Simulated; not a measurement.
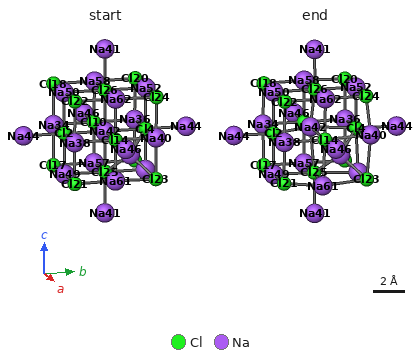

The structure of a defect cell of composition Cl$_{32}$Na$_{33}$ (cell charge +1) before (left) and after (right) a relaxation, at one scale.

A ball-and-stick model of the atoms within 5.8 Å of the atom that moves most (axes of the cell of the calculation (origin shifted)), seen slightly off an axis.

Computed with DFT, PBEsol, PAW, plane waves. Settings: plane-wave cutoff 420 eV; k-point mesh 1 × 1 × 1; mesh shifted by (0.25, 0.25, 0.25); no spin polarisation; atoms relaxed in a fixed cell; force threshold 0.03 eV/Å; at most 80 steps.

Q: Summarise the run.

A: After 4 geometry steps the energy has fallen by 1.300 eV per cell of the calculation. Largest force component: 0.97 eV/Å at the start, 0.0051 eV/Å at the end. The atom that moves furthest is a Na atom (0.45 Å along [−1 −1 1]). Largest moves by element: Na 0.45 Å, Cl 0.09 Å. The cell doesn't change. Some distances before and after: Na–Na 2.379 → 2.852 Å, Na–Na 2.424 → 2.853 Å, Na–Na 2.446 → 2.854 Å, Cl–Na 2.763 → 3.097 Å. Among the angles between lasting bonds that change: Cl–Na–Cl 179.2° → 166.8°, Cl–Na–Cl 88.6° → 100.3°, Cl–Na–Cl 177.8° → 166.8°.

Limits of the set-up: the cell is charged, on a uniform background, and energies carry no finite-size correction.

The PBEsol relaxation behind this (65 atoms in its input) took 3.6 s on one NVIDIA GB200 GPU, with 8 threads of Arm Neoverse V2. The command was `dft run in.yaml --threads 8 --pin off --max-ram 118750MiB --runs-dir r --events-out ev --progress --plain --backend cuda --devices 0, --max-vram 170GiB`. The host was shared with other jobs. The program was a development build.
